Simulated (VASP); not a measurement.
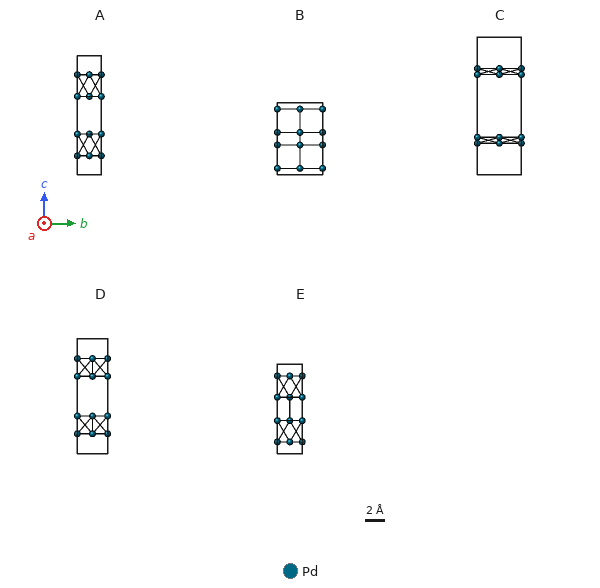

5 geometries from one relaxation of crystalline Pd (a generated structure, set up in Fmmm), in shuffled order. The picture is a ball-and-stick view of the conventional cell (4 times the calculation's cell), seen along the a axis. Lengths and directions refer to the drawn axes.

The run lets cell and atoms move.

Theory: Kohn-Sham DFT of a periodic cell, PBE, VASP PAW PBE potentials, recommended (VASP 6.6.1). Set-up: plane-wave cutoff 600 eV; k-point mesh 6 × 6 × 6; occupations gaussian; smearing width 0.1 eV; no spin polarisation.

**Put them in the order of the run, from the start to the converged end.**

B, C, D, A, E. They are steps 0, 1, 12, 15, 46, at +17.691 eV per cell of the calculation, +11.732 eV per cell of the calculation, +1.156 eV per cell of the calculation, +0.861 eV per cell of the calculation relative to the last. Over 46 geometry steps the energy falls by 17.691 eV per cell of the calculation. Largest force component: 30 eV/Å at the start, 0.018 eV/Å at the end. Pressure: 55.14 GPa at the start and 0.09 GPa at the end. The largest moves relative to the cell, 2.79 Å, are those of Pd atoms. The volume changes by −8.8 %, with a 3.512 → 4.675 Å (+33.1 %), b 5.006 → 2.756 Å (−45.0 %), c 7.945 → 9.893 Å (+24.5 %). Near-neighbour distances that change, for instance: Pd–Pd 1.384 → 7.300 Å, Pd–Pd 6.561 → 2.593 Å, Pd–Pd 5.006 → 2.756 Å, Pd–Pd 3.601 → 2.727 Å. New bonds form, among them: Pd–Pd (3.60 → 2.73 Å), Pd–Pd (6.56 → 2.59 Å). Bonds break, among them: Pd–Pd (1.38 → 7.30 Å). Bond angles that change, for instance: Pd–Pd–Pd 70.1° → 119.0°, Pd–Pd–Pd 109.9° → 61.0°. The space group stays Fmmm (No. 69).

Run time: the PBE cell relaxation behind this (2 atoms in its input) took 6.2 min of wall time on one MPI rank of Intel Xeon 6975P-C (Granite Rapids). Launch command: `mpirun -np 1 vasp_std > vasp.out`. The host was shared with other jobs, which can slow a run.
